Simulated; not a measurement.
**Be5ZnTe6: density, localisation and related maps**

Input file:

```
crystal:
  lattice:
    - [4.0571113, 0.0, 0.0]
    - [0.0, 4.0571113, 0.0]
    - [0.0, 0.0, 17.3244513]
  atoms:
    - { symbol: Be, position: [0.0, 0.0, 0.823756] }
    - { symbol: Be, position: [0.0, 0.0, 0.176244] }
    - { symbol: Be, position: [0.5, 0.5, 0.338253] }
    - { symbol: Be, position: [0.0, 0.0, 0.5] }
    - { symbol: Be, position: [0.5, 0.5, 0.661747] }
    - { symbol: Zn, position: [0.5, 0.5, 0.0] }
    - { symbol: Te, position: [0.5, 0.0, 0.096353] }
    - { symbol: Te, position: [0.0, 0.5, 0.257335] }
    - { symbol: Te, position: [0.5, 0.0, 0.419136] }
    - { symbol: Te, position: [0.0, 0.5, 0.580864] }
    - { symbol: Te, position: [0.5, 0.0, 0.742665] }
    - { symbol: Te, position: [0.0, 0.5, 0.903647] }
basis:
  ecutwfc: 420
kpoints:
  mp_grid: { grid: [8, 8, 2] }
  band_path:
    path:
      - [[0.0, 0.0, 0.0], [0.0, 0.5, 0.0], [0.5, 0.5, 0.0], [0.0, 0.0, 0.0], [0.0, 0.0, 0.5], [0.0, 0.5, 0.5], [0.5, 0.5, 0.5], [0.0, 0.0, 0.5]]
      - [[0.0, 0.5, 0.0], [0.0, 0.5, 0.5]]
      - [[0.5, 0.5, 0.0], [0.5, 0.5, 0.5]]
    npoints: 10
hamiltonian:
  xc: lda
scf:
  occupations: { method: gaussian, width: 0.02 }
  n_extra_bands: 30
output:
  forces: true
  stress: true
  eigenvalues: true
  populations: true
  dos: { projected: true, de: 0.02, nscf_kmesh: { grid: [12, 12, 3] } }
  bader: false
  write_density: true
  write_potential: true
  elf: true
  volumetric_format: npy
```

Command:

```sh
dft run input.yaml --threads 4 --pin off --max-ram 8192MiB --backend cpu --events-out ev --progress --plain --runs-dir out
```

Below, planes, directions and counts refer to the conventional cell (a = 4.06 Å, b = 4.06 Å, c = 17.32 Å, α = 90.00°, β = 90.00°, γ = 90.00°).

Space group P-4m2; a structure generated by program, which may or may not match a known phase; computed pressure about −3 GPa in this cell.

Method: DFT LDA, scalar-relativistic, plane waves, PAW.

The density is the valence pseudo-density of a PAW calculation; it isn't the true density close to the nuclei.

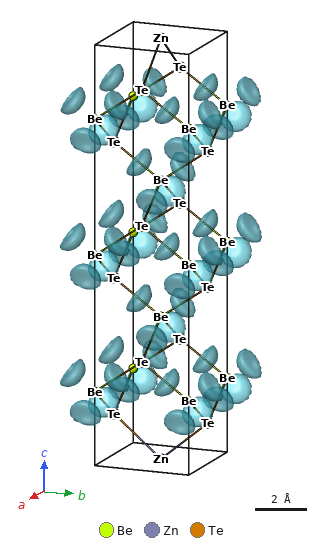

Figure 1. Isosurface of the electron localisation function at 0.75 (cyan), seen slightly off an axis. Core shells and regions of very low density are left out. Sticks mark near contacts.

Question: Identify the bonds, lone pairs and shells in this picture.

Answer: At this value the surface marks out 20 regions between bonded Be–Te atoms (shared pairs), counted in one cell of 12 atoms. Any copies at cell faces, edges or corners count once.


Be–Te (2.46 Å): the ELF peaks at about 0.90 between the atoms, as expected for localised, covalent bonding. Zn–Te (2.63 Å): the ELF is about 0.65 at the midpoint.

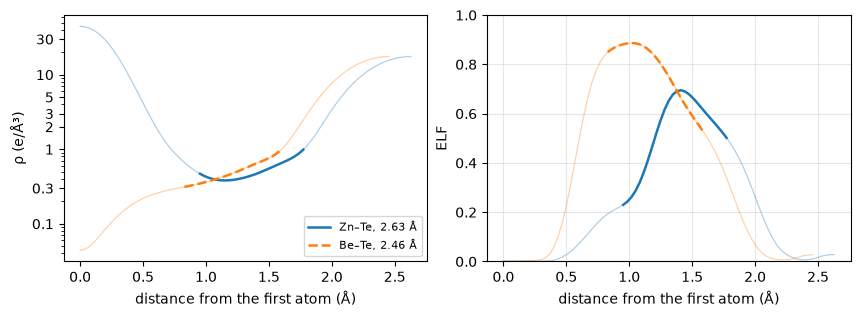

Figure 2. Valence electron density and electron localisation function along straight lines between neighbouring atoms. Thin, pale parts lie inside the atomic spheres.

Question: Compare the contacts.

Answer: Zn–Te (2.63 Å): the density is about 0.42 e/Å³ at the midpoint; the ELF is about 0.65 at the midpoint.
Be–Te (2.46 Å): ρ at the midpoint is about 0.49 e/Å³; the ELF peaks at about 0.90 between the atoms (a shared electron pair).

Question: Does the calculation give a band gap?

Answer: It is gapped, with a Kohn–Sham gap of 1.8 eV at the computed k-points (the band edges may lie off the mesh, which would make the gap smaller).

Run time: the LDA single point behind this (12 atoms in its input) took 2.2 min on 4 threads of Arm Neoverse V2, with a peak memory of 1.8 GiB. The host was shared, and the program was a development build.
